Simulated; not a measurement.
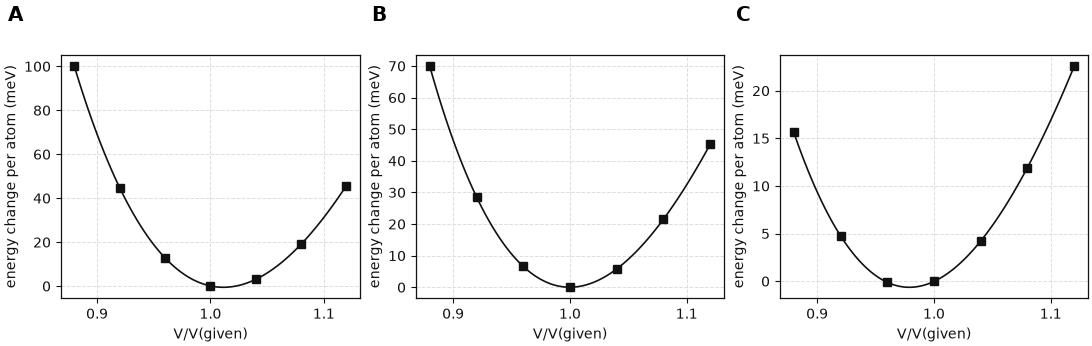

Each panel shows the energy change per atom against V/V(given) for one of these solids: Al, P6_3/mmc (No. 194), 16.9 Å³/atom; Ca, Pm-3m (No. 221), 47.1 Å³/atom; Sb, Pm-3m (No. 221), 30.7 Å³/atom.

Computed with an electronic-structure code: plane-wave DFT, scalar-relativistic PAW made under PBE with cores redone for the functional, no dispersion; the given relaxed cell is scaled uniformly, energy at zero smearing counts from the unscaled cell, pressure at the given Fermi-Dirac smearing is positive in compression. Level: RPBE, no spin polarisation.

### Which panel belongs to which solid?

A is Sb (energy change per atom from 0.00 meV to 99.94 meV, V0 31.01 Å³/atom, B0 49.1 GPa); B is Al (energy change per atom from 0.00 meV to 69.86 meV, V0 16.93 Å³/atom, B0 72.9 GPa); C is Ca (energy change per atom from −0.10 meV to 22.55 meV, V0 46.13 Å³/atom, B0 9.47 GPa).

Run times: 21 timed runs behind this (RPBE equation of state) needed 0.35 to 2.9 s of wall time each (median 1.3 s), on 2 threads of AMD EPYC 7571 or Intel Xeon 6975P-C (Granite Rapids), where recorded. Some hosts were shared with other jobs. The program was a development build.
